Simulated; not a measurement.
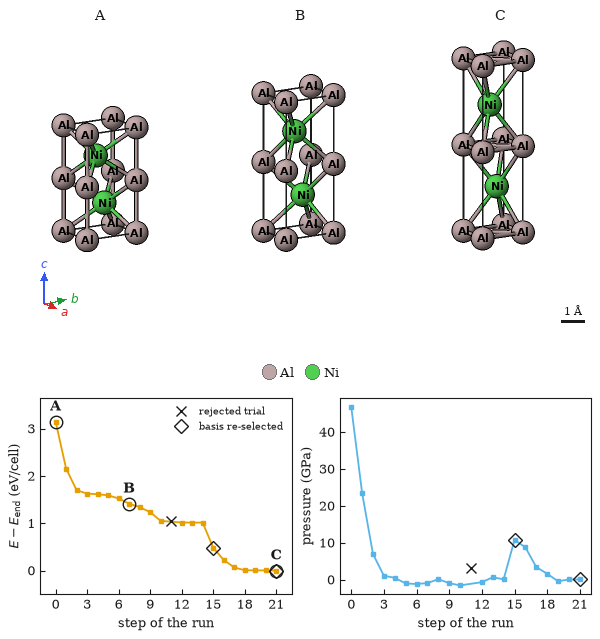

Frames of a relaxation of a crystal of AlNi (built on the nickel arsenide_194 type) (coarse preliminary run), marked on the history of the run. The picture is a ball-and-stick view of the cell of the calculation, seen slightly off an axis.

Case: nickel arsenide type (P6_3/mmc, No. 194).

Computed with DFT r2SCAN, scalar-relativistic, plane waves, PAW. Set-up: plane-wave cutoff 500 eV; k-point mesh 6 × 6 × 4; occupations gaussian; smearing width 0.1 eV; no spin polarisation; cell and atoms relaxed; force threshold 0.04 eV/Å; at most 70 steps.

Question: What happens along the run?

Answer: The energy falls by 3.148 eV per cell of the calculation in 18 accepted moves (21 points after the start). All forces vanish by symmetry, so only the cell relaxes. Pressure: 46.83 GPa at the start and 0.05 GPa at the end. The line search rejected the trial step at point 11 of the run, counted from 0. At 2 points the geometry stayed and the basis and grid were re-selected for the new cell (energy shift of 0.529 eV per cell of the calculation at most each time). No atom moves by more than 0.005 Å relative to the cell. The drawn cell changes as follows: a = b 3.312 → 2.695 Å (−18.6 %), c 4.732 → 7.735 Å (+63.5 %); the volume changes by +8.2 %. Among the contacts that change: Al–Al 2.366 → 3.867 Å, Ni–Ni 3.312 → 2.695 Å, Al–Al 3.312 → 2.695 Å, Al–Ni 2.249 → 2.482 Å. Near contacts open: Al–Al (2.37 → 3.87 Å). Among the angles between lasting bonds that change: Al–Ni–Al 63.5° → 102.4°, Ni–Al–Ni 85.1° → 114.2°, Ni–Al–Ni 94.9° → 65.8°. The space group stays P6_3/mmc (No. 194). Cost: 2.2 min on 1 thread of Arm Neoverse V2, with other jobs on the host, peak memory 0.46 GiB. Energy changes below include the shifts from bases selected anew. From step 0 to 7: volume +20.5 %, energy −1.735 eV per cell of the calculation. From step 7 to 21: volume −10.2 %, energy −1.413 eV per cell of the calculation.

```tsv
step	E − E(0), meV/atom	pressure, GPa	volume, Å³/atom	note
0	0.00	46.83	11.239	
1	-248.50	23.45	12.295	
2	-362.64	6.93	13.444	
3	-380.69	1.06	13.972	
4	-384.09	0.49	14.001	
5	-389.67	-1.03	14.068	
6	-406.43	-1.18	13.859	
7	-433.70	-0.93	13.544	
8	-452.56	0.12	13.105	
9	-478.50	-0.95	12.724	
10	-524.66	-1.56	12.201	
11	-524.78	3.21	11.368	rejected
12	-533.57	-0.69	11.881	
13	-533.78	0.64	11.787	
14	-533.90	0.09	11.791	
15	-666.08	10.74	11.791	same geometry, new basis
16	-731.30	8.75	11.769	
17	-770.60	3.39	12.021	
18	-785.68	1.60	12.061	
19	-786.50	-0.43	12.197	
20	-786.57	0.04	12.161	
21	-787.03	0.05	12.161	same geometry, new basis
```
